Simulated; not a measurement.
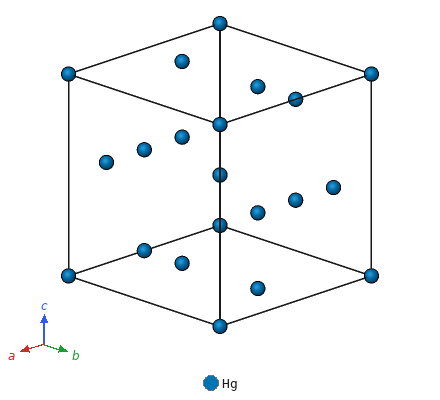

The structure, seen along [221]; the drawing may span several cells.

Structure (in its standard cell), the end point of a relaxation with the program, DFT, BLYP, plane waves (420 eV) with PAW, scalar-relativistic; the starting structure was generated, so it need not be a known form of this composition:

```xyz
8
Lattice="10.4446 0.0000 0.0000 0.0000 10.4446 0.0000 0.0000 0.0000 10.4446" Properties=species:S:1:pos:R:3 pbc="T T T"
Hg    0.0000    0.0000    0.0000
Hg    5.2223    5.2223    5.2223
Hg    2.6111    0.0000    5.2223
Hg    7.8334    0.0000    5.2223
Hg    5.2223    2.6111    0.0000
Hg    5.2223    7.8334    0.0000
Hg    0.0000    5.2223    2.6111
Hg    0.0000    5.2223    7.8334
```

Predict the [221] zone-axis pattern (300 kV, kinematic, B = 0.5 Å²).

Answer. The spots form a centred rectangular net whose two shortest vectors correspond to d = 7.39 Å and 4.67 Å, 71.6° apart. They are 1 -1 0 (itself too weak to see) and 1 0 -2. The pattern has symmetry 2mm. A glide plane extinguishes reflections such as 1 -2 2, 2 -1 -2, 2 -3 2; reflections such as 1 2 -6, 2 1 -6, 5 -6 2 are allowed by the space group but vanish because the atoms sit on special positions; reflections such as 1 -1 0, 2 -2 0, 1 1 -4 are allowed by the space group alone, but for these atoms absent or too weak to see.

Strongest reflections with d > 1.58 Å, one of each family (|F|² from tabulated Gaussian fits of the electron scattering factors, times a small damping for the curvature of the Ewald sphere):

```csv
hkl,d (Å),I (strongest = 100)
4 -4 0,1.846,100
1 0 -2,4.671,71
2 0 -4,2.335,36
4 -3 -2,1.940,27
4 -2 -4,1.741,22
```

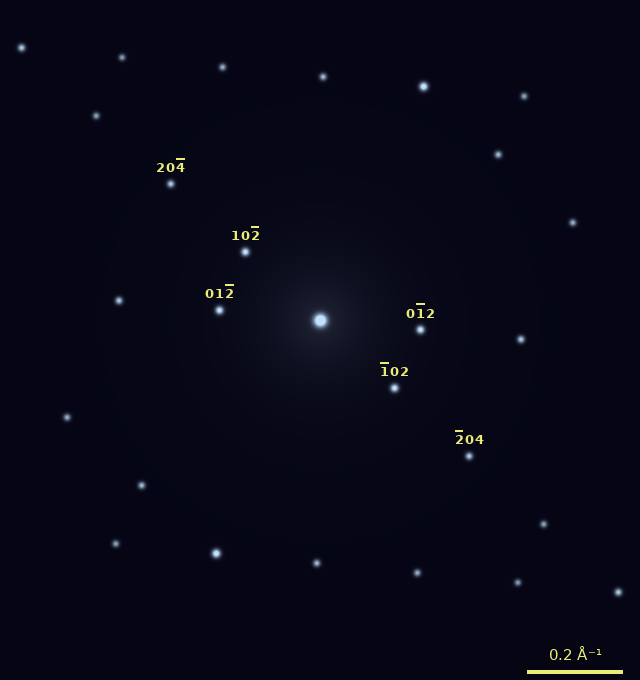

Calculated pattern, seen from the source side with [221] pointing towards the source.

Run time: the BLYP relaxation behind this (8 atoms in its input) took 3.6 min on 4 threads of Arm Neoverse V1, with a peak memory of 2.4 GiB. Command: `dft run input.yaml --threads 4 --pin off --max-ram 8192MiB --backend cpu --events-out ev --progress --plain --runs-dir out`. The host was shared, and the program was a development build.
